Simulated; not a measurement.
System: AlN, space group P6_3/mmc (No. 194) (cell built by us, not taken from a database).

Starting cell:
```yaml
crystal:
  lattice:
    - [2.83599, 0.00000, 0.00000]
    - [-1.41800, 2.45604, 0.00000]
    - [0.00000, 0.00000, 4.85612]
  atoms:
    - { symbol: Al, position: [0.00000, 0.00000, 0.00000] }
    - { symbol: Al, position: [0.00000, 0.00000, 0.50000] }
    - { symbol: N, position: [0.33333, 0.66667, 0.25000] }
    - { symbol: N, position: [0.66667, 0.33333, 0.75000] }
```

Calculation: Born effective charges by linear response at the zone centre, in units of the proton charge, Cartesian axes of the given cell; DFT, PBEsol, plane waves, PAW. Level: PBEsol, no spin polarisation.

periodic directions 3; potentials PAW; wave cutoff 420 eV; k mesh 9×9×4.

Predict the mean Born effective charge of each atom. The cases: Al 1; Al 2; N 1; N 2.

All are equal in size, 2.94 e, and the charges add up to 0.00 e. The diagonal components of each atom differ by at most 0.07 e.

```csv
atom,mean Born effective charge (e),Born charge xx (e),Born charge zz (e)
Al 1,2.94,2.916,2.984
Al 2,2.94,2.916,2.984
N 1,-2.94,-2.916,-2.984
N 2,-2.94,-2.916,-2.984
```

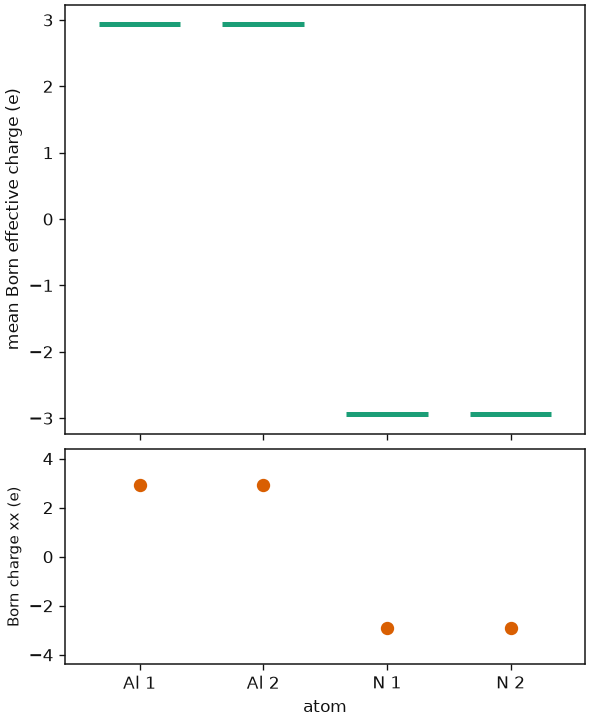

Caveats: response not fully shown to be converged on the k mesh.

Time and hardware: the PBEsol phonon run behind this took 25 s of wall time on 2 threads of Arm Neoverse V2. The command was `dft run input.yaml --threads 2 --pin off --max-ram 2211MiB --backend cpu --events-out ev --progress --plain --runs-dir out`. The host was shared, and the program was a development build.
